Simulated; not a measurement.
# ZrSi: phonon calculation (part 1 of 2)

- system: ZrSi (4 atoms in the cell)
- method: DFT PBEsol, scalar-relativistic, plane waves, PAW, no spin polarisation

It belongs to a series of runs on one base structure; here: phonons by finite displacements. Figures and captions count atoms from 1; the log counts them from 0 in places.

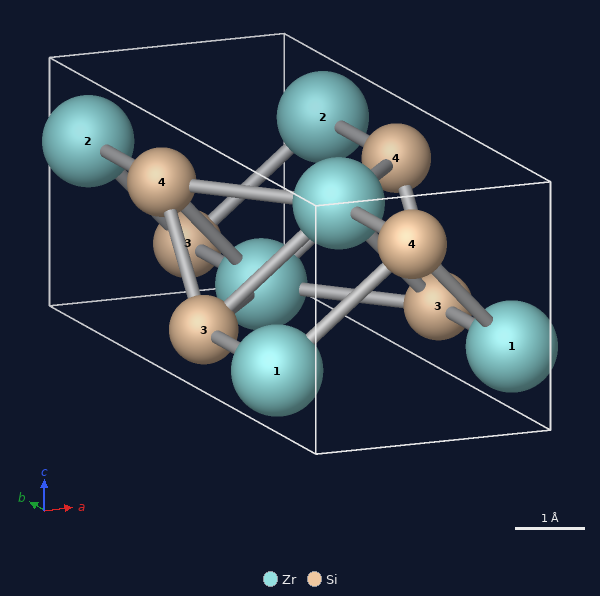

The structure as given in the input (ball-and-stick view of the cell 2 times as large as that of the calculation, set on its symmetry axes, seen slightly off an axis; atoms are numbered from 1 in the order of the input). An atom can appear more than once, as a periodic image. Near neighbours in the periodic cell (some may lie outside the picture): Zr has 7 Si at 2.72 to 2.90 Å; Si has 2 Si at 2.43 Å and 7 Zr at 2.72 to 2.90 Å.

Input:
```yaml
crystal:
  lattice:
    - [1.8667839937, -4.9414017803, 0.0]
    - [1.8667839937, 4.9414017803, 0.0]
    - [0.0, 0.0, 3.7386833684]
  atoms:
    - { symbol: Zr, position: [0.8547055215, 0.1452944785, 0.25] }
    - { symbol: Zr, position: [0.1452944785, 0.8547055215, 0.75] }
    - { symbol: Si, position: [0.5788649491, 0.4211350509, 0.25] }
    - { symbol: Si, position: [0.4211350509, 0.5788649491, 0.75] }
basis:
  ecutwfc: 420
  ecutrho_ratio: 4
kpoints:
  mp_grid: { grid: [10, 10, 10] }
hamiltonian:
  xc: pbesol
scf:
  occupations: { method: gaussian, width: 0.15 }
output: {}
phonons:
  method: fd
  supercell: [2, 2, 2]
  qpath:
    path:
      - [[0.0, 0.0, 0.0], [-0.5, 0.5, 0.0], [-0.28568024, 0.71431976, 0.0]]
      - [[0.28568024, 0.28568024, 0.0], [0.0, 0.0, 0.0], [0.0, 0.0, 0.5], [0.28568024, 0.28568024, 0.5]]
      - [[-0.28568024, 0.71431976, 0.5], [-0.5, 0.5, 0.5], [-0.5, 0.5, 0.0]]
      - [[0.0, 0.0, 0.0], [0.0, 0.5, 0.0], [0.0, 0.5, 0.5], [0.0, 0.0, 0.5], [-0.5, 0.5, 0.5]]
    npoints: 6
  temperatures: { t_min: 0, t_max: 1000, t_step: 100 }
```

Run on 4 threads of Arm Neoverse V1, 24 GiB of memory available, shared host.

Command:
```bash
dft run input.yaml --threads 4 --pin off --max-ram 8192MiB --backend cpu --events-out ev --progress --plain --runs-dir out
```

Output:
```
Warning: phonons: the dynamical matrix that this run interpolates holds no multipole term above the dipole-dipole one, and a site of this crystal is no centre of inversion, so its interpolated transverse optical and acoustic branches and sound speeds can stay off near Gamma, and the density of states and the thermodynamics with them. What a run solves at a wave vector of phonons.qpoints, Gamma apart, where the deck admits one, is free of this, and under fd what a larger phonons.supercell samples
Engine: dft, aarch64-unknown-linux-gnu
Pseudopotentials: kind: paw
Pseudopotential: Zr, paw, valence charge 12, recommended cutoff 420 eV (normal), Zr.paw
Pseudopotential: Si, paw, valence charge 4, recommended cutoff 420 eV (normal), Si.paw
Functional definition: PBEsol
  exchange = pbesol_x
  correlation = pbesol_c
Crystal: 32 atoms, lattice volume = 551.802 Å³
Basis set: ecut = 420 eV, 10805 PW (Γ), exchange–correlation on 144×144×100 points (8 copies of the dense FFT grid, shifted against one another)
Bands: 160, of which v1, the nominal top of the filled ones, is band 128 counted from 1 (127 counted from 0)
Symmetry: 64 space group operations
k-points: 27 of 125
Non-local potential: Zr, projectors of the file, l = 0: 3, l = 1: 2, l = 2: 2, l = 3: 2
Non-local potential: Si, projectors of the file, l = 0: 2, l = 1: 2, l = 2: 2
PAW form: soft (Blöchl's): semilocal exchange-correlation on the pseudo side does not see the compensation charge
PAW frozen core: Zr, regenerated for the run's functional, and the local potential with it (the file was generated under x = pbe(κ = 0.804, μ = 0.2195149727645171), c = pbe(β = 0.06672455060314922))
PAW frozen core: Si, regenerated for the run's functional, and the local potential with it (the file was generated under x = pbe(κ = 0.804, μ = 0.2195149727645171), c = pbe(β = 0.06672455060314922))
PAW one-centre angular grid: Zr, 590 points (default); XC on 64 Gauss nodes
PAW one-centre angular grid: Si, 110 points (default); XC on 64 Gauss nodes
Initial density: handed on by an earlier stage of this run
Initial wavefunctions: those handed on with the density
Functional: x = pbesol(κ = 0.804, μ = 0.12345679012345678), c = pbesol(β = 0.046)
SCF iter   1: F=—  HF=-76034.961101 eV  |F-HF|=—  |Δ(HF+E_count)|=         —  Δρ=5.52e-8  dr2=2.30e-11  ethr=1.00e-12  ⟨swp⟩=3.0  Hψ=10808  notcnv=0  defer=5
preconditioner: auto → Kerker (q_TF=auto, 2.400 Å⁻¹)  [metal: Δε(μ)=0.018 eV  Ē_g=5.877 eV  σ=0.150 eV  W_gap=0.07  n_scr=120 (ndim 8)  ℏωp=17.9 eV  f_vac=0.000  D(μ)=10.01/eV (n_scr^D=54)]
SCF iter   2: F=-76034.961101 eV  HF=-76034.961101 eV  |F-HF|=1.46e-11  |Δ(HF+E_count)|=  1.46e-11  Δρ=3.41e-8  dr2=9.21e-12  ethr=1.00e-12  ⟨swp⟩=3.9  Hψ=9943  notcnv=0
SCF 1 converged in 2 iterations: F = -76034.961101 eV  dr2 = 9.21e-12
  greatest PAW one-centre occupation: 0.996 electrons in one spin orbital (limit 2), on the Zr atom at site 29 (counted from 0), in its partial waves of l = 0
Crystal: 4 atoms, lattice volume = 68.975 Å³
Basis set: ecut = 420 eV, 1343 PW (Γ), exchange–correlation on 72×72×60 points (8 copies of the dense FFT grid, shifted against one another)
Bands: 20, of which v1, the nominal top of the filled ones, is band 16 counted from 1 (15 counted from 0)
Symmetry: 8 space group operations
k-points: 186 of 1000
Initial density: read from a saved state, or passed on in memory by an earlier SCF of this step, an earlier step, the calling program or the single point that the run made first
Initial wavefunctions: pseudopotential atomic-orbital guess
iter 1 solved again at ethr=9.91e-8 eV; its pass at ethr=3.10e-3 eV (dr2=3.17e-5 eV) is discarded
SCF iter   1: F=—  HF=-9504.370126 eV  |F-HF|=—  |Δ(HF+E_count)|=         —  Δρ=4.89e-7  dr2=6.87e-11  ethr=9.91e-8  ⟨swp⟩=3.2  Hψ=29962  notcnv=0
eigensolver tolerance schedule: the retry pair's looser diagonalisation over-reported the residual by 461572.79 of it (diagonalisation noise at an unbounded share of the residual, at the tolerance the schedule requests for it); recorded, not acted on — ethr = c·dr2/N_el stays at c = 1.0e-1
preconditioner: auto → Kerker (q_TF=auto, 2.400 Å⁻¹)  [metal: Δε(μ)=0.018 eV  Ē_g=5.905 eV  σ=0.150 eV  W_gap=0.07  n_scr=12 (ndim 8)  ℏωp=17.9 eV  f_vac=0.000  D(μ)=1.25/eV (n_scr^D=8)]
SCF iter   2: F=-9504.370138 eV  HF=-9504.370138 eV  |F-HF|=5.46e-12  |Δ(HF+E_count)|=   1.19e-5  Δρ=2.09e-7  dr2=1.15e-11  ethr=1.00e-12  ⟨swp⟩=4.6  Hψ=12544  notcnv=0
SCF 2 converged in 2 iterations: F = -9504.370138 eV  dr2 = 1.15e-11
  greatest PAW one-centre occupation: 0.996 electrons in one spin orbital (limit 2), on the Zr atom at site 1 (counted from 0), in its partial waves of l = 0
phonons: the bands overlap, so this run is a metal and interpolates without the dipole-dipole term. If the crystal is really an insulator or semiconductor, its LO-TO splitting is missing
Symmetry: 2 space group operations
k-points: 39 of 125 (time reversal used)
iter 1 solved again at ethr=2.49e-8 eV; its pass at ethr=3.10e-3 eV (dr2=6.39e-5 eV) is discarded
SCF iter   1: F=—  HF=-76034.961004 eV  |F-HF|=—  |Δ(HF+E_count)|=         —  Δρ=5.76e-5  dr2=7.12e-5  ethr=2.49e-8  ⟨swp⟩=2.4  Hψ=21953  notcnv=0  defer=39
SCF iter   2: F=—  HF=-76034.961106 eV  |F-HF|=—  |Δ(HF+E_count)|=   1.02e-4  Δρ=3.33e-5  dr2=2.37e-5  ethr=2.49e-8  ⟨swp⟩=1.2  Hψ=5481  notcnv=0  defer=39
SCF iter   3: F=—  HF=-76034.961096 eV  |F-HF|=—  |Δ(HF+E_count)|=   9.12e-6  Δρ=6.51e-6  dr2=1.18e-6  ethr=9.27e-9  ⟨swp⟩=2.0  Hψ=7683  notcnv=0  defer=39
SCF iter   4: F=—  HF=-76034.961060 eV  |F-HF|=—  |Δ(HF+E_count)|=   3.60e-5  Δρ=2.60e-6  dr2=6.71e-8  ethr=4.59e-10  ⟨swp⟩=2.0  Hψ=7287  notcnv=0  defer=39
SCF iter   5: F=—  HF=-76034.961060 eV  |F-HF|=—  |Δ(HF+E_count)|=   1.79e-8  Δρ=4.95e-7  dr2=2.87e-9  ethr=2.62e-11  ⟨swp⟩=2.0  Hψ=8211  notcnv=0  defer=39
SCF iter   6: F=—  HF=-76034.961060 eV  |F-HF|=—  |Δ(HF+E_count)|=  7.86e-10  Δρ=1.05e-7  dr2=1.25e-10  ethr=1.12e-12  ⟨swp⟩=2.0  Hψ=8688  notcnv=0  defer=39
SCF iter   7: F=—  HF=-76034.961060 eV  |F-HF|=—  |Δ(HF+E_count)|=  2.91e-11  Δρ=2.74e-8  dr2=6.53e-12  ethr=1.00e-12  ⟨swp⟩=5.0  Hψ=25212  notcnv=0
SCF iter   8: F=-76034.961060 eV  HF=-76034.961060 eV  |F-HF|=0.00e0  |Δ(HF+E_count)|=    0.00e0  Δρ=8.18e-9  dr2=9.07e-13  ethr=1.00e-12  ⟨swp⟩=5.0  Hψ=19910  notcnv=0
SCF 3 converged in 8 iterations: F = -76034.961060 eV  dr2 = 9.07e-13
  greatest PAW one-centre occupation: 0.996 electrons in one spin orbital (limit 2), on the Zr atom at site 12 (counted from 0), in its partial waves of l = 0
iter 1 solved again at ethr=2.66e-8 eV; its pass at ethr=3.10e-3 eV (dr2=6.81e-5 eV) is discarded
SCF iter   1: F=—  HF=-76034.961010 eV  |F-HF|=—  |Δ(HF+E_count)|=         —  Δρ=5.53e-5  dr2=7.51e-5  ethr=2.66e-8  ⟨swp⟩=2.0  Hψ=21714  notcnv=0  defer=39
preconditioner: auto → Kerker (q_TF=auto, 2.400 Å⁻¹)  [metal: Δε(μ)=0.017 eV  Ē_g=5.877 eV  σ=0.150 eV  W_gap=0.07  n_scr=120 (ndim 8)  ℏωp=17.9 eV  f_vac=0.000  D(μ)=10.01/eV (n_scr^D=54)]
SCF iter   2: F=—  HF=-76034.961111 eV  |F-HF|=—  |Δ(HF+E_count)|=   1.00e-4  Δρ=3.18e-5  dr2=2.35e-5  ethr=2.66e-8  ⟨swp⟩=1.1  Hψ=5451  notcnv=0  defer=39
SCF iter   3: F=—  HF=-76034.961103 eV  |F-HF|=—  |Δ(HF+E_count)|=   7.88e-6  Δρ=6.65e-6  dr2=1.44e-6  ethr=9.19e-9  ⟨swp⟩=2.0  Hψ=7591  notcnv=0  defer=39
SCF iter   4: F=—  HF=-76034.961071 eV  |F-HF|=—  |Δ(HF+E_count)|=   3.18e-5  Δρ=2.44e-6  dr2=5.87e-8  ethr=5.61e-10  ⟨swp⟩=2.0  Hψ=7366  notcnv=0  defer=39
SCF iter   5: F=—  HF=-76034.961071 eV  |F-HF|=—  |Δ(HF+E_count)|=   1.40e-8  Δρ=5.36e-7  dr2=2.55e-9  ethr=2.29e-11  ⟨swp⟩=2.0  Hψ=7726  notcnv=0  defer=39
SCF iter   6: F=—  HF=-76034.961071 eV  |F-HF|=—  |Δ(HF+E_count)|=  7.57e-10  Δρ=1.21e-7  dr2=2.50e-10  ethr=1.00e-12  ⟨swp⟩=2.1  Hψ=8678  notcnv=0  defer=39
SCF iter   7: F=—  HF=-76034.961071 eV  |F-HF|=—  |Δ(HF+E_count)|=  1.46e-11  Δρ=3.39e-8  dr2=1.37e-11  ethr=1.00e-12  ⟨swp⟩=1.0  Hψ=5448  notcnv=0  defer=39
SCF iter   8: F=-76034.961071 eV  HF=-76034.961071 eV  |F-HF|=0.00e0  |Δ(HF+E_count)|=  1.46e-11  Δρ=9.93e-9  dr2=1.33e-12  ethr=1.00e-12  ⟨swp⟩=5.2  Hψ=22938  notcnv=0
SCF 4 converged in 8 iterations: F = -76034.961071 eV  dr2 = 1.33e-12
  greatest PAW one-centre occupation: 0.996 electrons in one spin orbital (limit 2), on the Zr atom at site 4 (counted from 0), in its partial waves of l = 0
iter 1 solved again at ethr=1.21e-12 eV; its pass at ethr=3.10e-3 eV (dr2=3.10e-9 eV) is discarded
SCF iter   1: F=—  HF=-76034.960950 eV  |F-HF|=—  |Δ(HF+E_count)|=         —  Δρ=1.16e-6  dr2=3.68e-9  ethr=1.21e-12  ⟨swp⟩=2.4  Hψ=22786  notcnv=0
SCF iter   2: F=—  HF=-76034.961052 eV  |F-HF|=—  |Δ(HF+E_count)|=   1.02e-4  Δρ=5.16e-7  dr2=6.93e-10  ethr=1.21e-12  ⟨swp⟩=3.0  Hψ=13007  notcnv=0
SCF iter   3: F=—  HF=-76034.961052 eV  |F-HF|=—  |Δ(HF+E_count)|=  1.46e-11  Δρ=3.54e-7  dr2=3.46e-10  ethr=1.00e-12  ⟨swp⟩=1.0  Hψ=5448  notcnv=0
SCF iter   4: F=-76034.961052 eV  HF=-76034.961052 eV  |F-HF|=1.46e-11  |Δ(HF+E_count)|=  1.46e-11  Δρ=3.00e-8  dr2=3.17e-12  ethr=1.00e-12  ⟨swp⟩=5.0  Hψ=25781  notcnv=0
SCF 5 converged in 4 iterations: F = -76034.961052 eV  dr2 = 3.17e-12
  greatest PAW one-centre occupation: 0.996 electrons in one spin orbital (limit 2), on the Zr atom at site 16 (counted from 0), in its partial waves of l = 0
iter 1 solved again at ethr=6.02e-9 eV; its pass at ethr=3.10e-3 eV (dr2=1.54e-5 eV) is discarded
SCF iter   1: F=—  HF=-76034.960970 eV  |F-HF|=—  |Δ(HF+E_count)|=         —  Δρ=3.13e-5  dr2=1.75e-5  ethr=6.02e-9  ⟨swp⟩=2.3  Hψ=19853  notcnv=0  defer=39
SCF iter   2: F=—  HF=-76034.961070 eV  |F-HF|=—  |Δ(HF+E_count)|=   1.00e-4  Δρ=1.69e-5  dr2=3.70e-6  ethr=6.02e-9  ⟨swp⟩=2.0  Hψ=6265  notcnv=0  defer=39
SCF iter   3: F=—  HF=-76034.961069 eV  |F-HF|=—  |Δ(HF+E_count)|=   9.13e-7  Δρ=4.79e-6  dr2=2.99e-7  ethr=1.45e-9  ⟨swp⟩=2.0  Hψ=7399  notcnv=0  defer=39
SCF iter   4: F=—  HF=-76034.961069 eV  |F-HF|=—  |Δ(HF+E_count)|=   6.85e-8  Δρ=8.26e-7  dr2=3.80e-9  ethr=1.17e-10  ⟨swp⟩=2.0  Hψ=7937  notcnv=0  defer=39
SCF iter   5: F=—  HF=-76034.961069 eV  |F-HF|=—  |Δ(HF+E_count)|=  6.98e-10  Δρ=1.22e-7  dr2=1.38e-10  ethr=1.48e-12  ⟨swp⟩=2.0  Hψ=7785  notcnv=0  defer=39
SCF iter   6: F=—  HF=-76034.961069 eV  |F-HF|=—  |Δ(HF+E_count)|=  2.91e-11  Δρ=4.16e-8  dr2=2.75e-11  ethr=1.00e-12  ⟨swp⟩=1.0  Hψ=5467  notcnv=0  defer=39
SCF iter   7: F=-76034.961069 eV  HF=-76034.961069 eV  |F-HF|=0.00e0  |Δ(HF+E_count)|=    0.00e0  Δρ=1.20e-8  dr2=1.03e-12  ethr=1.00e-12  ⟨swp⟩=5.5  Hψ=23199  notcnv=0
SCF 6 converged in 7 iterations: F = -76034.961069 eV  dr2 = 1.03e-12
iter 1 solved again at ethr=6.35e-9 eV; its pass at ethr=3.10e-3 eV (dr2=1.63e-5 eV) is discarded
SCF iter   1: F=—  HF=-76034.960936 eV  |F-HF|=—  |Δ(HF+E_count)|=         —  Δρ=3.59e-5  dr2=2.07e-5  ethr=6.35e-9  ⟨swp⟩=2.3  Hψ=19852  notcnv=0  defer=39
SCF iter   2: F=—  HF=-76034.961037 eV  |F-HF|=—  |Δ(HF+E_count)|=   1.01e-4  Δρ=2.03e-5  dr2=5.45e-6  ethr=6.35e-9  ⟨swp⟩=2.0  Hψ=6778  notcnv=0  defer=39
SCF iter   3: F=—  HF=-76034.961035 eV  |F-HF|=—  |Δ(HF+E_count)|=   1.49e-6  Δρ=4.29e-6  dr2=2.45e-7  ethr=2.13e-9  ⟨swp⟩=2.0  Hψ=7835  notcnv=0  defer=39
SCF iter   4: F=—  HF=-76034.961035 eV  |F-HF|=—  |Δ(HF+E_count)|=   5.70e-8  Δρ=9.04e-7  dr2=5.16e-9  ethr=9.58e-11  ⟨swp⟩=2.0  Hψ=7924  notcnv=0  defer=39
SCF iter   5: F=—  HF=-76034.961035 eV  |F-HF|=—  |Δ(HF+E_count)|=  9.17e-10  Δρ=1.85e-7  dr2=4.17e-10  ethr=2.02e-12  ⟨swp⟩=2.0  Hψ=7943  notcnv=0  defer=39
SCF iter   6: F=—  HF=-76034.961035 eV  |F-HF|=—  |Δ(HF+E_count)|=  8.73e-11  Δρ=4.52e-8  dr2=2.63e-11  ethr=1.00e-12  ⟨swp⟩=1.0  Hψ=5448  notcnv=0  defer=39
SCF iter   7: F=-76034.961035 eV  HF=-76034.961035 eV  |F-HF|=1.46e-11  |Δ(HF+E_count)|=  2.91e-11  Δρ=1.37e-8  dr2=1.78e-12  ethr=1.00e-12  ⟨swp⟩=5.7  Hψ=23877  notcnv=0
SCF 7 converged in 7 iterations: F = -76034.961035 eV  dr2 = 1.78e-12
  greatest PAW one-centre occupation: 0.996 electrons in one spin orbital (limit 2), on the Zr atom at site 20 (counted from 0), in its partial waves of l = 0
iter 1 solved again at ethr=1.00e-12 eV; its pass at ethr=3.10e-3 eV (dr2=2.57e-9 eV) is discarded
SCF iter   1: F=—  HF=-76034.960991 eV  |F-HF|=—  |Δ(HF+E_count)|=         —  Δρ=1.10e-6  dr2=3.23e-9  ethr=1.00e-12  ⟨swp⟩=2.2  Hψ=22448  notcnv=0
SCF iter   2: F=—  HF=-76034.961092 eV  |F-HF|=—  |Δ(HF+E_count)|=   1.01e-4  Δρ=4.86e-7  dr2=6.62e-10  ethr=1.00e-12  ⟨swp⟩=3.0  Hψ=13016  notcnv=0
SCF iter   3: F=—  HF=-76034.961092 eV  |F-HF|=—  |Δ(HF+E_count)|=  1.46e-11  Δρ=3.39e-7  dr2=3.44e-10  ethr=1.00e-12  ⟨swp⟩=1.0  Hψ=5448  notcnv=0
SCF iter   4: F=—  HF=-76034.961092 eV  |F-HF|=—  |Δ(HF+E_count)|=  1.46e-11  Δρ=6.19e-8  dr2=6.87e-12  ethr=1.00e-12  ⟨swp⟩=1.0  Hψ=5448  notcnv=0
SCF iter   5: F=-76034.961092 eV  HF=-76034.961092 eV  |F-HF|=0.00e0  |Δ(HF+E_count)|=  1.46e-11  Δρ=4.21e-8  dr2=4.50e-12  ethr=1.00e-12  ⟨swp⟩=5.0  Hψ=20988  notcnv=0
SCF 8 converged in 5 iterations: F = -76034.961092 eV  dr2 = 4.50e-12
SCF converged after 2 iterations
Free energy (F): -76034.961101 eV
Harris-Foulkes:  -76034.961101 eV  (|F-HF|=1.46e-11)
Internal energy: -76034.848482 eV  (E = F + TS)
E sigma→0 (E₀):  -76034.904792 eV
Entropy (-TS):   -0.112619 eV (-3.519 meV/atom)
Fermi energy:    13.839786 eV
```

Run time: the PBEsol phonon run behind this took 11 min (wall time) on 4 threads of Arm Neoverse V1. The machine was shared, so the time is rough. The program was a development build.
